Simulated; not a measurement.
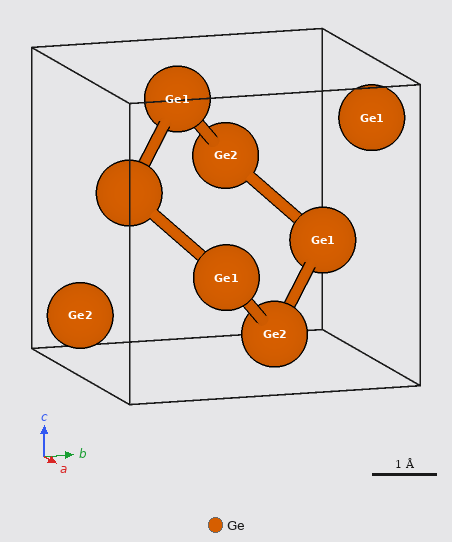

Figure 1. The structure as given in the input (ball-and-stick view of the cell 4 times as large as that of the calculation, set on its symmetry axes, seen slightly off an axis; atoms are numbered from 1 in the order of the input). Near neighbours in the crystal (not all of them lie inside the picture): Ge has 4 Ge at 2.10 Å.

# Ge: one change and its effect

System: Ge (2 atoms in the cell).
Method of the first run: DFT, PBE, norm-conserving pseudopotentials, the program's default files, scalar-relativistic, no spin polarisation.

Its volume is 0.60 times that of the source entry. Text and figures count atoms from 1; the logs count them from 0 in places.

**Input, the first run**
```yaml
crystal:
  lattice:
    - [0.0, 2.4300537139, 2.4300537139]
    - [2.4300537139, 0.0, 2.4300537139]
    - [2.4300537139, 2.4300537139, 0.0]
  atoms:
    - { symbol: Ge, position: [-0.125, -0.125, -0.125] }
    - { symbol: Ge, position: [0.125, 0.125, 0.125] }
kpoints:
  mp_grid: { grid: [11, 11, 11] }
scf:
  occupations: { method: fermi_dirac, width: 0.08 }
hamiltonian:
  xc: pbe
  pseudopotentials: { kind: nc }
output:
  forces: true
  stress: true
  eigenvalues: true
```

Launched with:
```bash
dft run input.yaml --threads 1 --pin off --max-ram 2048MiB --backend cpu --events-out ev --progress --plain --runs-dir out
```

Hardware: 1 thread of Intel Xeon (Granite Rapids), 32 GiB of memory available, shared host.

**Output, shortened to warnings, some set-up lines, iterations and results (the first run)**
```
Basis set: ecut = 1061.244064 eV, 2229 PW (Γ), exchange–correlation on 80×80×80 points (8 copies of the dense FFT grid, shifted against one another)
Symmetry: 48 space group operations
k-points: 56 of 1331
Initial density: superposition of atomic densities (chi_scale 0.1, normalization cell)
[...]
SCF iter   1: F=—  HF=-4857.661482 eV  |F-HF|=—  |Δ(HF+E_count)|=         —  Δρ=6.35e-2  dr2=8.34e-1  ethr=3.10e-3  ⟨swp⟩=6.2  Hψ=5535  notcnv=0
SCF iter   2: F=—  HF=-4857.527767 eV  |F-HF|=—  |Δ(HF+E_count)|=   1.34e-1  Δρ=3.88e-2  dr2=3.78e-1  ethr=2.98e-3  ⟨swp⟩=1.0  Hψ=1456  notcnv=0
SCF iter   3: F=—  HF=-4857.437376 eV  |F-HF|=—  |Δ(HF+E_count)|=   9.04e-2  Δρ=7.16e-3  dr2=1.87e-2  ethr=1.35e-3  ⟨swp⟩=3.0  Hψ=2001  notcnv=0
SCF iter   4: F=—  HF=-4857.437017 eV  |F-HF|=—  |Δ(HF+E_count)|=   3.60e-4  Δρ=2.24e-3  dr2=8.50e-4  ethr=6.69e-5  ⟨swp⟩=3.0  Hψ=2006  notcnv=0
SCF iter   5: F=—  HF=-4857.437625 eV  |F-HF|=—  |Δ(HF+E_count)|=   6.09e-4  Δρ=5.14e-4  dr2=2.99e-5  ethr=3.04e-6  ⟨swp⟩=2.0  Hψ=1237  notcnv=0
SCF iter   6: F=—  HF=-4857.437656 eV  |F-HF|=—  |Δ(HF+E_count)|=   3.07e-5  Δρ=4.97e-5  dr2=3.45e-7  ethr=1.07e-7  ⟨swp⟩=2.0  Hψ=1790  notcnv=0
SCF iter   7: F=-4857.437657 eV  HF=-4857.437657 eV  |F-HF|=2.02e-8  |Δ(HF+E_count)|=   1.40e-6  Δρ=6.74e-6  dr2=6.03e-9  ethr=3.57e-10  ⟨swp⟩=7.2  Hψ=5007  notcnv=0
SCF 1 converged in 7 iterations: F = -4857.437657 eV  dr2 = 6.03e-9
SCF converged after 7 iterations
Free energy (F): -4857.437657 eV
Harris-Foulkes:  -4857.437657 eV  (|F-HF|=2.02e-8)
Internal energy: -4857.433084 eV  (E = F + TS)
E sigma→0 (E₀):  -4857.435371 eV
Entropy (-TS):   -0.004574 eV (-2.287 meV/atom)
Fermi energy:    17.619658 eV
--- Per-component energies (eV) ---
  E_band       = -82.379431
  E_kinetic    = 3655.326124
  E_local      = -3576.946565  (includes V_loc(G=0)·N_el)
  E_nonlocal   = -1866.230812
  E_hartree    = 1254.640628
  E_xc         = -1196.035537
  E_vxc        = -803.811137  (∫ρ·V_xc dr)
  E_ewald      = -3128.186921
  E_smearing   = -0.004574  (= −TS)
  E_closure    = 0.000000  (closes the sum)
  Σ components = -4857.437657   (vs F -4857.437657, Δ=0.00e0)
--- Forces (eV/Å), atoms counted from 1 ---
  atom   1  Ge     0.00000000     0.00000000     0.00000000
  atom   2  Ge     0.00000000     0.00000000     0.00000000
  max |Σ_I F_I| component: 2.04e-16 eV/Å
--- Stress (GPa, compression-positive) ---
       98.069753      -0.000000      -0.000000
        0.000000      98.069753       0.000000
        0.000000      -0.000000      98.069753
  P = ⅓ Tr σ = 98.0698 GPa (980.698 kbar)
```

The second run used a changed input.

**The two runs side by side**

| quantity | the first run | the second run |
| --- | --- | --- |
| outcome | converged | converged |
| free energy per atom (eV) | −2428.7188 | −57114.4819 |
| energy per atom, smearing taken to zero (eV) | −2428.7177 | −57114.4807 |
| pressure (GPa) | 98.07 | 97.47 |
| largest force (eV/Å) | 0.000 | 0.000 |
| SCF iterations | 7 | 9 |
| irreducible k-points | 56 | 56 |
| plane waves at Γ | 2229 | 645 |
| wall time (shared host) | 2 s | 5 s |

What was changed in the input?

The change (lines with − go, lines with + come):
```diff
-  pseudopotentials: { kind: nc }
+  pseudopotentials: { kind: all_electron, datasets: crystal }
```

The total energies belong to different models, so their difference says nothing on which is more stable or more accurate. The pressure goes from 98.07 to 97.47 GPa. The SCF takes 9 iterations against 7. The plane waves at Γ go from 2229 to 645. The two runs start from different initial densities, which also moves the count.

**Output, shortened to warnings, some set-up lines, iterations and results (the second run)**
```
Basis set: ecut = 460 eV, 645 PW (Γ), exchange–correlation on 50×50×50 points (8 copies of the dense FFT grid, shifted against one another)
Symmetry: 48 space group operations
k-points: 56 of 1331
Initial density: superposition of atomic densities (neutral atoms: chi_scale 0, normalization atom)
[...]
SCF iter   1: F=—  HF=-114229.143379 eV  |F-HF|=—  |Δ(HF+E_count)|=         —  Δρ=6.09e-2  dr2=8.37e-1  ethr=3.01e-3  ⟨swp⟩=2.8  Hψ=5095  notcnv=0
SCF iter   2: F=—  HF=-114229.055362 eV  |F-HF|=—  |Δ(HF+E_count)|=   8.80e-2  Δρ=4.09e-2  dr2=4.01e-1  ethr=2.99e-3  ⟨swp⟩=2.0  Hψ=2016  notcnv=0
SCF iter   3: F=—  HF=-114228.968809 eV  |F-HF|=—  |Δ(HF+E_count)|=   8.66e-2  Δρ=9.78e-3  dr2=4.08e-2  ethr=1.43e-3  ⟨swp⟩=2.3  Hψ=2034  notcnv=0  defer=1
SCF iter   4: F=—  HF=-114228.964092 eV  |F-HF|=—  |Δ(HF+E_count)|=   4.72e-3  Δρ=5.44e-3  dr2=1.05e-2  ethr=1.46e-4  ⟨swp⟩=3.0  Hψ=2708  notcnv=0
SCF iter   5: F=—  HF=-114228.962293 eV  |F-HF|=—  |Δ(HF+E_count)|=   1.80e-3  Δρ=2.64e-3  dr2=2.65e-3  ethr=3.75e-5  ⟨swp⟩=2.0  Hψ=1805  notcnv=0
SCF iter   6: F=—  HF=-114228.963713 eV  |F-HF|=—  |Δ(HF+E_count)|=   1.42e-3  Δρ=6.06e-4  dr2=1.14e-4  ethr=4.09e-7  ⟨swp⟩=2.0  Hψ=4271  notcnv=0
SCF iter   7: F=—  HF=-114228.963731 eV  |F-HF|=—  |Δ(HF+E_count)|=   1.80e-5  Δρ=1.58e-4  dr2=6.14e-6  ethr=4.09e-7  ⟨swp⟩=3.0  Hψ=2038  notcnv=0
SCF iter   8: F=—  HF=-114228.963732 eV  |F-HF|=—  |Δ(HF+E_count)|=   1.51e-6  Δρ=2.02e-5  dr2=8.86e-8  ethr=2.19e-8  ⟨swp⟩=3.0  Hψ=2083  notcnv=0
SCF iter   9: F=-114228.963732 eV  HF=-114228.963732 eV  |F-HF|=1.82e-9  |Δ(HF+E_count)|=   1.26e-7  Δρ=2.90e-6  dr2=1.41e-9  ethr=3.16e-10  ⟨swp⟩=3.0  Hψ=2346  notcnv=0
SCF 1 converged in 9 iterations: F = -114228.963730 eV  dr2 = 1.41e-9
  Residual-converged pass: ⟨swp⟩=3.0  Hψ=2057  notcnv=0  max |occ|·‖R‖ = 5.0e-6 eV (tolerance 5.3e-6 eV)  dr2=1.44e-9  dr2_onsite=1.76e-9  max |Δocc| = 5.7e-9
SCF converged after 9 iterations
Free energy (F): -114228.963730 eV
Harris-Foulkes:  -114228.963730 eV  (|F-HF|=1.82e-9)
Internal energy: -114228.959219 eV  (E = F + TS)
E sigma→0 (E₀):  -114228.961474 eV
Entropy (-TS):   -0.004511 eV (-2.256 meV/atom)
Past the cutoff: the bands carry plane waves up to 1.75 times it, of which those up to 1.5 times it add -0.000224 eV an atom, each by itself; the spheres take 0.000359 eV an atom off the energy for waves past 1.75 times it
By the cutoff:   a pressure is off by up to 0.010 GPa (1.2 times the spheres' own share and the shells' term, over an atom's volume, and 0.004 GPa: a bound that held against runs at twice the plane waves)
Past the cutoffs: a stress includes 0.0046 GPa for waves and charges beyond them, in addition to the slope of what the spheres take
In the spheres:  the bands' charges fall short by 4.4e-7 e at most (sound up to 1e-3), those of shells solved beside the bands by 2.5e-8 e (sound up to 5e-4)
Fermi energy:    18.295690 eV
--- Per-component energies (eV) ---
  E_band       = -60.743133
  E_kinetic    = 279.998546
  E_local      = -10280.100933  (includes V_loc(G=0)·N_el)
  E_nonlocal   = -206.285188
  E_hartree    = 4917.484868
  E_xc         = -125.924644
  E_vxc        = -155.434589  (∫ρ·V_xc dr)
  E_paw        = -120458.749209  (= ΣΔE_a)
  E_vpaw       = -18903.216141  (= ΣTr[D̂ρ^β])
  E_ewald      = -7724.706479
  E_smearing   = -0.004511  (= −TS)
  E_closure    = 19369.323820  (closes the sum)
  Σ components = -114228.963730   (vs F -114228.963730, Δ=1.46e-11)
  The terms above E_closure are by the made datasets' own strengths, without shells solved beside the bands.
--- Forces (eV/Å), atoms counted from 1 ---
  atom   1  Ge     0.00000000    -0.00000000     0.00000000
  atom   2  Ge    -0.00000000    -0.00000000     0.00000000
  max |Σ_I F_I| component: 8.20e-18 eV/Å
--- Stress (GPa, compression-positive) ---
       97.472749      -0.000000       0.000000
       -0.000000      97.472749      -0.000000
       -0.000000       0.000000      97.472749
  P = ⅓ Tr σ = 97.4727 GPa (974.727 kbar)
  It holds what live shells' own plane waves past their cutoff add
```

For the first run: The cell is under a pressure of 98 GPa at this level, so it is not at its volume of zero pressure. For the second run: The cell is under a pressure of 97 GPa at this level, so it is not at its volume of zero pressure.
